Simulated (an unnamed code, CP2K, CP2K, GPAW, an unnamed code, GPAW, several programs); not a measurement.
**CuRhO2: cheap methods against density-functional theory**

Aim: run CuRhO2 through methods of unlike cost and see what each gets.

Computed with CP2K, GPAW, the unnamed code (versions at each run) (no spin polarisation, static lattice; gaps from single points on the cell relaxed beforehand with r²SCAN, unless a step's input says otherwise).

**1. Starting point**

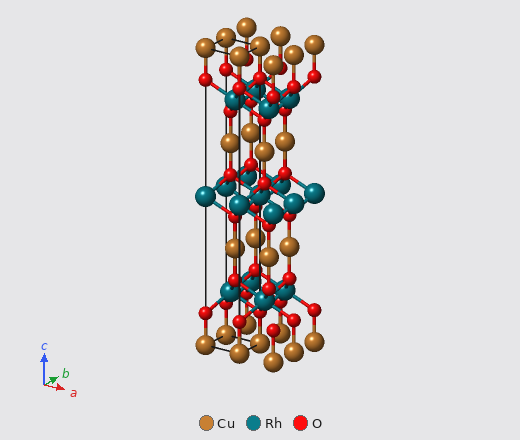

Start, viewed slightly off an axis; copper orange, rhodium blue, oxygen red. 2×2×1 cells are drawn. Atoms on the faces are drawn again on the opposite ones. The cell drawn here is the conventional one.

Coordinates:

```cif
data_structure
_symmetry_space_group_name_H-M 'P 1'
_symmetry_Int_Tables_number 1
_cell_length_a 5.9474
_cell_length_b 5.9474
_cell_length_c 5.9474
_cell_angle_alpha 30.069
_cell_angle_beta 30.069
_cell_angle_gamma 30.069
_cell_volume 46.78
loop_
_atom_site_label
_atom_site_type_symbol
_atom_site_fract_x
_atom_site_fract_y
_atom_site_fract_z
_atom_site_occupancy
Cu1 Cu 0.00000 0.00000 0.00000 1
Rh1 Rh 0.50000 0.50000 0.50000 1
O1 O 0.10724 0.10724 0.10724 1
O2 O 0.89276 0.89276 0.89276 1
```

The structure type (delafossite (3R)) is imposed and need not be the compound's stable one.

**2. PBE/DZVP (small basis, CP2K 2026.2)**

A small atomic basis brings errors of its own in gap and pressure, and the grid adds noise to the pressure.

run.inp reads:

```
&GLOBAL
 PROJECT run
 RUN_TYPE ENERGY_FORCE
 PRINT_LEVEL LOW
&END GLOBAL
&FORCE_EVAL
 METHOD QS
 STRESS_TENSOR ANALYTICAL
 &DFT
  BASIS_SET_FILE_NAME BASIS_MOLOPT
  POTENTIAL_FILE_NAME GTH_POTENTIALS
  &QS
   EXTRAPOLATION USE_GUESS
  &END QS
  &MGRID
   CUTOFF 500
   REL_CUTOFF 50
  &END MGRID
  &XC
   &XC_FUNCTIONAL PBE
   &END XC_FUNCTIONAL
  &END XC
  &KPOINTS
   SCHEME MONKHORST-PACK 5 5 5
   SYMMETRY F
   FULL_GRID F
  &END KPOINTS
  &SCF
   ADDED_MOS 10
   EPS_SCF 1e-6
   MAX_SCF 80
   &DIAGONALIZATION
   &END DIAGONALIZATION
   &MIXING
    METHOD BROYDEN_MIXING
    ALPHA 0.3
   &END MIXING
   &SMEAR
    METHOD FERMI_DIRAC
    ELECTRONIC_TEMPERATURE [K] 232
   &END SMEAR
   &PRINT
    &ITERATION_INFO
    &END ITERATION_INFO
   &END PRINT
  &END SCF
  &PRINT
   &BAND_STRUCTURE
    FILE_NAME bands.bs
    ADDED_MOS 6
    &KPOINT_SET
     UNITS B_VECTOR
     SPECIAL_POINT 0.00000000 0.00000000 0.00000000
     NPOINTS 0
    &END KPOINT_SET
    &KPOINT_SET
     UNITS B_VECTOR
     SPECIAL_POINT 0.50000000 0.50000000 0.50000000
     NPOINTS 0
    &END KPOINT_SET
    &KPOINT_SET
     UNITS B_VECTOR
     SPECIAL_POINT 0.81690649 0.18309351 0.50000000
     NPOINTS 0
    &END KPOINT_SET
    &KPOINT_SET
     UNITS B_VECTOR
     SPECIAL_POINT 0.50000000 -0.18309351 0.18309351
     NPOINTS 0
    &END KPOINT_SET
    &KPOINT_SET
     UNITS B_VECTOR
     SPECIAL_POINT 0.50000000 0.00000000 0.00000000
     NPOINTS 0
    &END KPOINT_SET
    &KPOINT_SET
     UNITS B_VECTOR
     SPECIAL_POINT 0.34154675 -0.34154675 0.00000000
     NPOINTS 0
    &END KPOINT_SET
    &KPOINT_SET
     UNITS B_VECTOR
     SPECIAL_POINT 0.65845325 0.00000000 0.34154675
     NPOINTS 0
    &END KPOINT_SET
    &KPOINT_SET
     UNITS B_VECTOR
     SPECIAL_POINT 0.50000000 0.00000000 0.50000000
     NPOINTS 0
    &END KPOINT_SET
    &KPOINT_SET
     UNITS B_VECTOR
     SPECIAL_POINT -0.00520800 0.35937500 -0.36458300
     NPOINTS 0
    &END KPOINT_SET
    &KPOINT_SET
     UNITS B_VECTOR
     SPECIAL_POINT 0.09635400 0.42187500 0.42187500
     NPOINTS 0
    &END KPOINT_SET
    &KPOINT_SET
     UNITS B_VECTOR
     SPECIAL_POINT 0.10000000 0.40000000 0.40000000
     NPOINTS 0
    &END KPOINT_SET
    &KPOINT_SET
     UNITS B_VECTOR
     SPECIAL_POINT 0.25000000 0.00000000 0.00000000
     NPOINTS 0
    &END KPOINT_SET
    &KPOINT_SET
     UNITS B_VECTOR
     SPECIAL_POINT 0.00000000 0.25000000 0.00000000
     NPOINTS 0
    &END KPOINT_SET
    &KPOINT_SET
     UNITS B_VECTOR
     SPECIAL_POINT 0.00000000 0.00000000 0.25000000
     NPOINTS 0
    &END KPOINT_SET
    &KPOINT_SET
     UNITS B_VECTOR
     SPECIAL_POINT 0.25000000 0.25000000 0.00000000
     NPOINTS 0
    &END KPOINT_SET
    &KPOINT_SET
     UNITS B_VECTOR
     SPECIAL_POINT 0.25000000 0.00000000 0.25000000
     NPOINTS 0
    &END KPOINT_SET
    &KPOINT_SET
     UNITS B_VECTOR
     SPECIAL_POINT 0.00000000 0.25000000 0.25000000
     NPOINTS 0
    &END KPOINT_SET
    &KPOINT_SET
     UNITS B_VECTOR
     SPECIAL_POINT 0.25000000 0.25000000 0.25000000
     NPOINTS 0
    &END KPOINT_SET
   &END BAND_STRUCTURE
  &END PRINT
 &END DFT
 &SUBSYS
  &CELL
   A 5.94736276 0.00000000 0.00000000
   B 5.14698182 2.97988288 0.00000000
   C 5.14698182 1.38245237 2.63979685
  &END CELL
  &COORD
   SCALED
   Cu -0.00000000 -0.00000000 -0.00000000
   Rh 0.50000000 0.50000000 0.50000000
   O 0.10723890 0.10723890 0.10723890
   O 0.89276110 0.89276110 0.89276110
  &END COORD
  &KIND Cu
   BASIS_SET DZVP-MOLOPT-SR-GTH
   POTENTIAL GTH-PBE
  &END KIND
  &KIND Rh
   BASIS_SET DZVP-MOLOPT-SR-GTH
   POTENTIAL GTH-PBE
  &END KIND
  &KIND O
   BASIS_SET DZVP-MOLOPT-SR-GTH
   POTENTIAL GTH-PBE
  &END KIND
 &END SUBSYS
 &PRINT
  &STRESS_TENSOR
  &END STRESS_TENSOR
  &FORCES
  &END FORCES
 &END PRINT
&END FORCE_EVAL
```

The run is started by

```console
$ cp2k.psmp -i run.inp
```

Log (excerpt; [...] marks lines left out):

```text
[...]
 CP2K| version string:                                       CP2K version 2026.2
[...]
                             - Atoms:                                          4
[...]
                             - Spherical basis functions:                     77
[...]
 Number of electrons:                                                         40
[...]
     1 NoMix/Diag. 0.30E+00     2.04861644      -190.8604125939 -1.91E+02
[...]
    15 Broy./Diag. 0.30E+00     0.00000035      -190.5120283189 -7.80E-06
  *** SCF run converged in    15 steps ***
[...]
  Overlap energy of the core charge distribution:               0.00000013082959
  Self energy of the core charge distribution:               -341.56327028537163
  Core Hamiltonian energy:                                     90.92805627443931
  Hartree energy:                                              86.23745866252150
  Exchange-correlation energy:                                -26.11427310133507
  Electronic entropic energy:                                  -0.00000000000013
  Fermi energy:                                                 0.31434653902361
  Total energy:                                              -190.51202831891646
  Total energy (extrapolated to T->0):                       -190.51202831891641
[...]
 ENERGY| Total FORCE_EVAL ( QS ) energy [hartree]           -190.512037182737487
 FORCES| Atomic forces [hartree/bohr]
 FORCES|   Atom     x               y               z               |f|
 FORCES|      1  3.33525327E-09 -4.31797483E-09  4.03624712E-09   6.78676004E-09
 FORCES|      2 -1.29972691E-09  4.27234347E-09 -2.28154030E-09   5.01474176E-09
 FORCES|      3  7.17429148E-03  1.92697409E-03  1.16607261E-03   7.51953540E-03
 FORCES|      4 -7.17429353E-03 -1.92697405E-03 -1.16607437E-03   7.51953762E-03
 FORCES| Sum    -1.42866691E-11 -4.95182996E-12 -2.61549311E-12
 FORCES| Total atomic force                                       1.53450428E-11
 STRESS| Analytical stress tensor [bar]
 STRESS|                        x                   y                   z
 STRESS|      x        1.09253243719E+05   1.27215390214E+04   7.69813479366E+03
 STRESS|      y        1.27215390214E+04   6.53074290669E+04   2.06766726871E+03
 STRESS|      z        7.69813479366E+03   2.06766726871E+03   6.31414639758E+04
 STRESS| 1/3 Trace                                             7.92340455871E+04
 STRESS| Determinant                                           4.36366441020E+14
[...]
```

Gap 0.64 eV; pressure 7.9 GPa.

Further single points at scaled volumes (the reference cell, shape and fractional coordinates held; logs not shown):

| volume (Å³/atom) | energy (meV/atom, from the lowest) |
| --- | --- |
| 10.29 | 219.8 |
| 10.99 | 76.4 |
| 11.70 | 10.7 |
| 12.40 | 0.0 |
| 13.10 | 30.5 |

A third-order Birch-Murnaghan fit gives V₀ = 12.20 Å³ an atom and B₀ = 174 GPa, with shape and fractional coordinates held.

**3. PBE/single-zeta (small basis, GPAW 26.7.0)**

run.py reads:

```python
import json
from ase import Atoms
from gpaw import GPAW, PW, FermiDirac

atoms = Atoms(['Cu', 'Rh', 'O', 'O'],
              cell=[[1.54275, 0.890707, 5.674301], [-1.54275, 0.890707, 5.674301], [-0.0, -1.781414, 5.674301]],
              scaled_positions=[[-0.0, -0.0, -0.0], [0.5, 0.5, 0.5], [0.107239, 0.107239, 0.107239], [0.892761, 0.892761, 0.892761]],
              pbc=True)
calc = GPAW(mode='lcao', basis='sz(dzp)', h=0.2, xc='PBE', kpts={'size': (6, 6, 6), 'gamma': True},
            occupations=FermiDirac(0.02), maxiter=100, legacy_gpaw=True, txt='gpaw.txt')
atoms.calc = calc
res = {'energy': atoms.get_potential_energy(force_consistent=True)}
res['electrons'] = calc.get_number_of_electrons()
res['k'] = calc.get_ibz_k_points().tolist()
res['levels'] = [calc.get_eigenvalues(kpt=i).tolist() for i in range(len(res['k']))]
points = [[0.0, 0.0, 0.0], [0.5, 0.5, 0.5], [0.816906, 0.183094, 0.5], [0.5, -0.183094, 0.183094], [0.5, 0.0, 0.0], [0.341547, -0.341547, 0.0], [0.658453, 0.0, 0.341547], [0.5, 0.0, 0.5], [-0.005208, 0.359375, -0.364583], [0.096354, 0.421875, 0.421875], [0.1, 0.4, 0.4]]
bands = calc.fixed_density(kpts=points, symmetry='off', txt='bands.txt')
res['points'] = [bands.get_eigenvalues(kpt=i).tolist() for i in range(len(points))]
json.dump(res, open('results.json', 'w'))
print('free energy (eV):', round(res['energy'], 5))
```

The run is started by

```console
$ python run.py
```

Log (excerpt; [...] marks lines left out):

```text
[...]
    cutoffs:
[...]
  Total Charge: 0.000000
[...]
Number of atoms: 4
[...]
Number of bands in calculation: 26
Number of valence electrons: 38
[...]
iter:   1     3.135102        c
[...]
iter:  12     4.802083c       c -4.01c
Converged after 12 iterations.
Dipole moment: (-0.000000, -0.000037, 0.266272) |e|*Ang
Energy contributions relative to reference atoms: (reference = -179237.803444)
Kinetic:        +25.057766
Potential:       +2.946037
External:        +0.000000
XC:             -18.265064
Entropy (-ST):   -0.001610
Local:           -4.935851
SIC:             +0.000000
--------------------------
Free energy:     +4.801278
Extrapolated:    +4.802083
[...]
 Kpt  Band  Eigenvalues  Occupancy
  0    17      5.88526    2.00000
  0    18      6.41587    2.00000
  0    19      9.41418    0.00000
  0    20      9.41739    0.00000
  1    17      6.09806    2.00000
  1    18      6.62792    2.00000
  1    19      8.96713    0.00000
  1    20      9.26083    0.00000
Fermi level: 8.13276
No gap
No difference between direct/indirect transitions
free energy (eV): 4.80128
```

Run time: 73 s. Hardware: 1 thread of Arm Neoverse N1, shared host; peak memory 0.17 GiB.

No gap.

**4. PBE/SZV (small basis, CP2K 2026.2)**

run.inp reads:

```
&GLOBAL
 PROJECT run
 RUN_TYPE ENERGY_FORCE
 PRINT_LEVEL LOW
&END GLOBAL
&FORCE_EVAL
 METHOD QS
 STRESS_TENSOR ANALYTICAL
 &DFT
  BASIS_SET_FILE_NAME BASIS_MOLOPT
  POTENTIAL_FILE_NAME GTH_POTENTIALS
  &QS
   EXTRAPOLATION USE_GUESS
  &END QS
  &MGRID
   CUTOFF 500
   REL_CUTOFF 50
  &END MGRID
  &XC
   &XC_FUNCTIONAL PBE
   &END XC_FUNCTIONAL
  &END XC
  &KPOINTS
   SCHEME MONKHORST-PACK 5 5 5
   SYMMETRY F
   FULL_GRID F
  &END KPOINTS
  &SCF
   ADDED_MOS 10
   EPS_SCF 1e-6
   MAX_SCF 80
   &DIAGONALIZATION
   &END DIAGONALIZATION
   &MIXING
    METHOD BROYDEN_MIXING
    ALPHA 0.3
   &END MIXING
   &SMEAR
    METHOD FERMI_DIRAC
    ELECTRONIC_TEMPERATURE [K] 232
   &END SMEAR
   &PRINT
    &ITERATION_INFO
    &END ITERATION_INFO
   &END PRINT
  &END SCF
  &PRINT
   &BAND_STRUCTURE
    FILE_NAME bands.bs
    ADDED_MOS 6
    &KPOINT_SET
     UNITS B_VECTOR
     SPECIAL_POINT 0.00000000 0.00000000 0.00000000
     NPOINTS 0
    &END KPOINT_SET
    &KPOINT_SET
     UNITS B_VECTOR
     SPECIAL_POINT 0.50000000 0.50000000 0.50000000
     NPOINTS 0
    &END KPOINT_SET
    &KPOINT_SET
     UNITS B_VECTOR
     SPECIAL_POINT 0.81690649 0.18309351 0.50000000
     NPOINTS 0
    &END KPOINT_SET
    &KPOINT_SET
     UNITS B_VECTOR
     SPECIAL_POINT 0.50000000 -0.18309351 0.18309351
     NPOINTS 0
    &END KPOINT_SET
    &KPOINT_SET
     UNITS B_VECTOR
     SPECIAL_POINT 0.50000000 0.00000000 0.00000000
     NPOINTS 0
    &END KPOINT_SET
    &KPOINT_SET
     UNITS B_VECTOR
     SPECIAL_POINT 0.34154675 -0.34154675 0.00000000
     NPOINTS 0
    &END KPOINT_SET
    &KPOINT_SET
     UNITS B_VECTOR
     SPECIAL_POINT 0.65845325 0.00000000 0.34154675
     NPOINTS 0
    &END KPOINT_SET
    &KPOINT_SET
     UNITS B_VECTOR
     SPECIAL_POINT 0.50000000 0.00000000 0.50000000
     NPOINTS 0
    &END KPOINT_SET
    &KPOINT_SET
     UNITS B_VECTOR
     SPECIAL_POINT -0.00520800 0.35937500 -0.36458300
     NPOINTS 0
    &END KPOINT_SET
    &KPOINT_SET
     UNITS B_VECTOR
     SPECIAL_POINT 0.09635400 0.42187500 0.42187500
     NPOINTS 0
    &END KPOINT_SET
    &KPOINT_SET
     UNITS B_VECTOR
     SPECIAL_POINT 0.10000000 0.40000000 0.40000000
     NPOINTS 0
    &END KPOINT_SET
    &KPOINT_SET
     UNITS B_VECTOR
     SPECIAL_POINT 0.25000000 0.00000000 0.00000000
     NPOINTS 0
    &END KPOINT_SET
    &KPOINT_SET
     UNITS B_VECTOR
     SPECIAL_POINT 0.00000000 0.25000000 0.00000000
     NPOINTS 0
    &END KPOINT_SET
    &KPOINT_SET
     UNITS B_VECTOR
     SPECIAL_POINT 0.00000000 0.00000000 0.25000000
     NPOINTS 0
    &END KPOINT_SET
    &KPOINT_SET
     UNITS B_VECTOR
     SPECIAL_POINT 0.25000000 0.25000000 0.00000000
     NPOINTS 0
    &END KPOINT_SET
    &KPOINT_SET
     UNITS B_VECTOR
     SPECIAL_POINT 0.25000000 0.00000000 0.25000000
     NPOINTS 0
    &END KPOINT_SET
    &KPOINT_SET
     UNITS B_VECTOR
     SPECIAL_POINT 0.00000000 0.25000000 0.25000000
     NPOINTS 0
    &END KPOINT_SET
    &KPOINT_SET
     UNITS B_VECTOR
     SPECIAL_POINT 0.25000000 0.25000000 0.25000000
     NPOINTS 0
    &END KPOINT_SET
   &END BAND_STRUCTURE
  &END PRINT
 &END DFT
 &SUBSYS
  &CELL
   A 5.94736276 0.00000000 0.00000000
   B 5.14698182 2.97988288 0.00000000
   C 5.14698182 1.38245237 2.63979685
  &END CELL
  &COORD
   SCALED
   Cu -0.00000000 -0.00000000 -0.00000000
   Rh 0.50000000 0.50000000 0.50000000
   O 0.10723890 0.10723890 0.10723890
   O 0.89276110 0.89276110 0.89276110
  &END COORD
  &KIND Cu
   BASIS_SET SZV-MOLOPT-SR-GTH
   POTENTIAL GTH-PBE
  &END KIND
  &KIND Rh
   BASIS_SET SZV-MOLOPT-SR-GTH
   POTENTIAL GTH-PBE
  &END KIND
  &KIND O
   BASIS_SET SZV-MOLOPT-SR-GTH
   POTENTIAL GTH-PBE
  &END KIND
 &END SUBSYS
 &PRINT
  &STRESS_TENSOR
  &END STRESS_TENSOR
  &FORCES
  &END FORCES
 &END PRINT
&END FORCE_EVAL
```

The run is started by

```console
$ cp2k.psmp -i run.inp
```

Log (excerpt; [...] marks lines left out):

```text
[...]
 CP2K| version string:                                       CP2K version 2026.2
[...]
                             - Atoms:                                          4
[...]
                             - Spherical basis functions:                     27
[...]
 Number of electrons:                                                         40
[...]
     1 NoMix/Diag. 0.30E+00     0.86846311      -190.7221856696 -1.91E+02
[...]
    14 Broy./Diag. 0.30E+00     0.00000034      -190.4147777630 -7.18E-06
  *** SCF run converged in    14 steps ***
[...]
  Overlap energy of the core charge distribution:               0.00000013082959
  Self energy of the core charge distribution:               -341.56327028537163
  Core Hamiltonian energy:                                     91.89721766115092
  Hartree energy:                                              85.48490662838979
  Exchange-correlation energy:                                -26.23363189795712
  Electronic entropic energy:                                  -0.00000000000000
  Fermi energy:                                                 0.33376626925797
  Total energy:                                              -190.41477776295844
  Total energy (extrapolated to T->0):                       -190.41477776295844
[...]
 ENERGY| Total FORCE_EVAL ( QS ) energy [hartree]           -190.414780792296511
 FORCES| Atomic forces [hartree/bohr]
 FORCES|   Atom     x               y               z               |f|
 FORCES|      1 -1.90236325E-07 -3.30256373E-07 -2.11329323E-07   4.35797216E-07
 FORCES|      2  1.10299823E-07  1.41499238E-07  1.19331677E-07   2.15471888E-07
 FORCES|      3  3.78717459E-03  1.01723979E-03  6.15580001E-04   3.96943408E-03
 FORCES|      4 -3.78709446E-03 -1.01705099E-03 -6.15487974E-04   3.96929497E-03
 FORCES| Sum     1.96175321E-10  4.98580181E-11  2.93235494E-11
 FORCES| Total atomic force                                       2.04524935E-10
[...]
```

Gap 0.93 eV; pressure 16.5 GPa.

Further single points at scaled volumes (the reference cell, shape and fractional coordinates held; logs not shown):

| volume (Å³/atom) | energy (meV/atom, from the lowest) |
| --- | --- |
| 10.29 | 347.8 |
| 10.99 | 151.9 |
| 11.70 | 44.6 |
| 12.40 | 0.0 |
| 13.10 | 2.1 |

A third-order Birch-Murnaghan fit gives V₀ = 12.71 Å³ an atom and B₀ = 164 GPa, with shape and fractional coordinates held.

(Part 1 of 2 ends here.)
